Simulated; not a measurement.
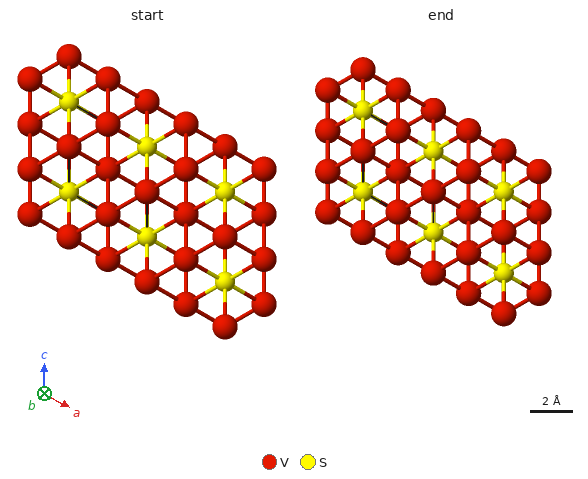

The structure of solid V3S (a generated structure, set up in Im-3m) (coarse preliminary run) before (left) and after (right) a relaxation, at one scale.

A ball-and-stick model of the cell of the calculation, repeated 2 × 1 × 1 with one cell outlined, seen along the b axis.

Level of theory: DFT PBE, scalar-relativistic, plane waves, PAW.

Input
```yaml
crystal:
  lattice:
    - [-2.68869477, 2.68869477, 2.68869477]
    - [2.68869477, -2.68869477, 2.68869477]
    - [2.68869477, 2.68869477, -2.68869477]
  atoms:
    - { symbol: V, position: [0.0, 0.5, 0.5], spin: 2.0 }
    - { symbol: V, position: [0.5, 0.0, 0.5], spin: 2.0 }
    - { symbol: V, position: [0.5, 0.5, 0.0], spin: 2.0 }
    - { symbol: S, position: [0.0, 0.0, 0.0] }
basis:
  ecutwfc: 420
kpoints:
  mp_grid: { grid: [4, 4, 4] }
hamiltonian:
  xc: pbe
scf:
  occupations: { method: gaussian, width: 0.1 }
  lower_state_search: "off"
output:
  forces: true
  stress: true
  eigenvalues: true
  populations: true
magnetization:
  spin_polarized: true
relax:
  adjacent_minimum: "off"
  f_tol: 0.04
  max_steps: 70
  cell: { stress_tol: 0.4 }
```

Command:
```bash
dft run input.yaml --threads 1 --pin off --max-ram 2560MiB --backend cpu --events-out ev --progress --plain --runs-dir out
```

**What changed between the two?**

The energy falls by 442 meV per atom in 2 accepted moves (3 points after the start). All forces vanish by symmetry, so only the cell relaxes. The pressure goes from −21.29 to 0.21 GPa. The SCF was repeated once at an unchanged geometry on a basis and grid sized afresh for the cell, which shifted the energy by 1.5 meV per atom at most. The atoms keep their places relative to the cell (all moves are under 0.005 Å). The volume changes by −26.5 %, with a = b = c 4.657 → 4.203 Å (−9.8 %). Near-neighbour distances that change, for instance: V1–V2 2.689 → 2.427 Å, V1–S4 2.689 → 2.427 Å. The space group stays Im-3m (No. 229). The program noted that the starting moments weren't kept.

Run time: the PBE cell relaxation behind this (4 atoms in its input) took 29 s on one thread of Intel Xeon at 2.5 GHz (Skylake/Cascade Lake), with a peak memory of 0.38 GiB. The host was shared with other jobs. The program was a development build.
